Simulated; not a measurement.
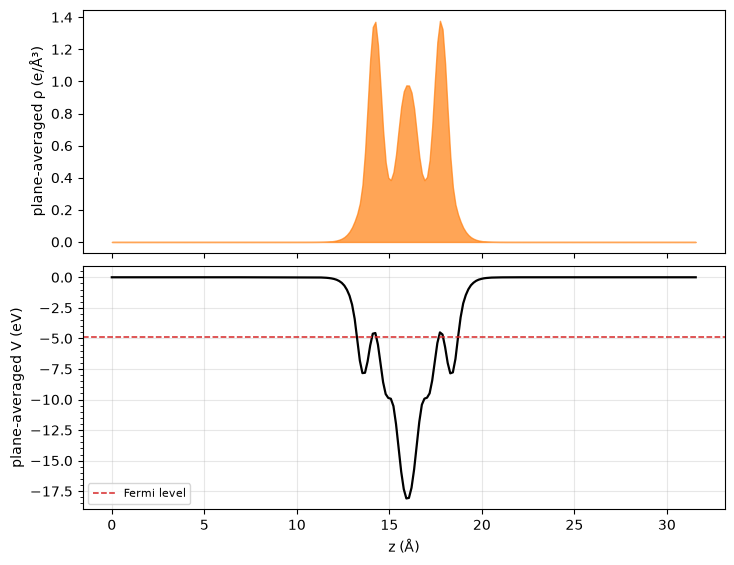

*Te2W (slab). Plane average of the electrostatic potential energy of an electron and of the valence electron density across the slab.*

Started from the 2H monolayer prototype, which need not be the ambient phase; changed on purpose from its base cell (shear xy strain +0.5%).

Level of theory: DFT, r2SCAN, plane waves, PAW.

In a PAW calculation such maps are meaningful between the atoms, not at the nuclei.

Q: How far above the Fermi level of the calculation is the vacuum level?

A: 4.9 eV. The slab has a gap, so where the Fermi level lies in it, or at its edge, is a convention, and this isn't a work function in the metallic sense.

Q: How thick is the slab, and how wide the vacuum?

A: The outermost nuclei are 3.6 Å apart, in 3 atomic planes; the rest of the cell's height, 28.1 Å, is vacuum.

Timing: the r2SCAN single point behind this (3 atoms in its input) took 44 s of wall time on 4 threads of Intel Xeon Platinum 8259CL (Skylake/Cascade Lake), with a peak memory of 1.6 GiB. The host was shared, and the program was a development build.
